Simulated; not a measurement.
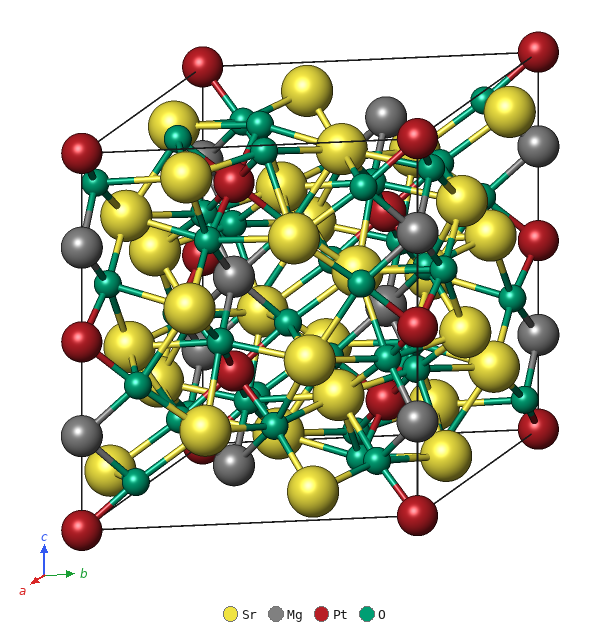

Ball-and-stick model, viewed slightly off an axis. The parallelepiped is the conventional unit cell.

Size of the cell: a = 9.480 Å, b = 9.480 Å, c = 10.923 Å, α = 90.00°, β = 90.00°, γ = 120.00°.

Connected in the drawing: Mg–O up to 2.69 Å, O–Pt up to 2.55 Å, O–Sr up to 3.05 Å (cut-off distances).

The composition is Sr$_{3}$MgPtO$_{6}$.

### What kind of lattice is this?

Rhombohedral (trigonal R) lattice; the crystal system is trigonal.

### What are the neighbours of Sr?

Each Sr has eight O at about 2.4 to 2.7 Å.

### Describe the bonded network.

With all bonds counted the structure is a three-dimensional framework. Leaving out the bonds to Sr, what remains is MgPtO6 chains along [001].

The structure was taken from a measured structure from the Crystallography Open Database. The cell was then strained or its atoms displaced on purpose. The atoms were relaxed in a fixed cell with DFT, PBE, plane-wave PAW, scalar-relativistic.

At this level of theory the cell isn't at rest (compressed, at 10 GPa), so its distances can differ from those at equilibrium, the more so the softer the solid.

Cost: the run behind this (22 atoms in its input) took 45 s on one thread of Arm Neoverse V1. Launch command: `dft run input.yaml --threads 1 --pin off --max-ram 3072MiB --backend cpu --events-out ev --progress --plain --runs-dir out`. The host was shared, and the program was a development build.
